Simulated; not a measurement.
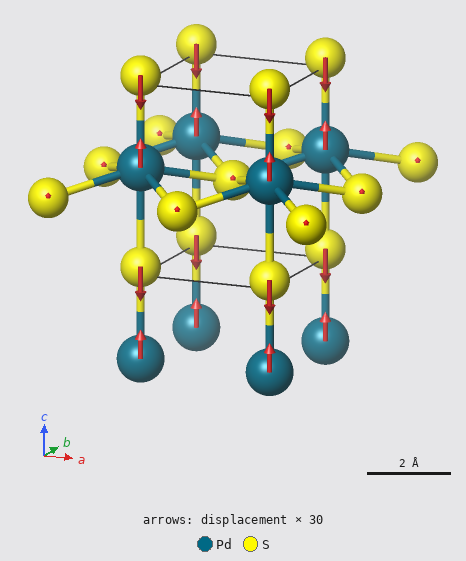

A relaxation of a crystal of PdS₂ (a generated structure, set up in P4mm). The starting structure is drawn; red arrows show the displacements (the part carried along by the change of the cell is left out), magnified 30 times.

The picture is a ball-and-stick view of the cell of the calculation, seen slightly off an axis.

Theory: DFT PBE, scalar-relativistic, plane waves, PAW.

Input
```yaml
crystal:
  lattice:
    - [3.4153432241, 0.0, 0.0]
    - [0.0, 3.4153432241, 0.0]
    - [0.0, 0.0, 4.7908183517]
  atoms:
    - { symbol: Pd, position: [0.0, 0.0, 0.5650537601] }
    - { symbol: S, position: [0.5, 0.5, 0.4520223434] }
    - { symbol: S, position: [0.0, 0.0, 0.0449777765] }
basis:
  ecutwfc: 420
kpoints:
  mp_grid: { grid: [14, 14, 10] }
hamiltonian:
  xc: pbe
scf:
  occupations: { method: gaussian, width: 0.1 }
output:
  forces: true
  stress: true
  eigenvalues: true
relax:
  adjacent_minimum: "off"
  f_tol: 0.01
  max_steps: 80
  cell: { stress_tol: 0.05 }
```

Command:
```bash
dft run input.yaml --threads 1 --pin off --max-ram 2560MiB --backend cpu --events-out ev --progress --plain --runs-dir out
```

### Describe the change and its energy.

The energy falls by 11.5 meV per cell of the calculation in 4 accepted moves (6 points after the start). Largest force component: 0.084 eV/Å at the start, 0.0036 eV/Å at the end. The pressure goes from 0.16 to 0.04 GPa. The line search rejected the trial step at point 3 of the run, counted from 0. At 1 point the geometry stayed and the basis and grid were re-selected for the new cell (energy shift of less than 0.05 meV per cell of the calculation at most each time). The largest move relative to the cell is that of S3, 0.029 Å along −c. By element the largest moves are S 0.029 Å, Pd 0.025 Å. The volume changes by −0.2 %, with a = b 3.415 → 3.361 Å (−1.6 %), c 4.791 → 4.940 Å (+3.1 %). Some distances before and after: Pd1–S3 2.492 → 2.623 Å, Pd1–S2 2.475 → 2.446 Å, Pd1–S3 (another image) 2.299 → 2.317 Å. Bond angles that change, for instance: S2–Pd1–S2 154.7° → 152.6°, Pd1–S2–Pd1 154.7° → 152.6°. The space group stays P4mm (No. 99).

Timing: the PBE cell relaxation behind this (3 atoms in its input) took 2.1 min (wall time) on one thread of Arm Neoverse V2, with a peak memory of 0.51 GiB. The host was shared with other jobs. The program was a development build.
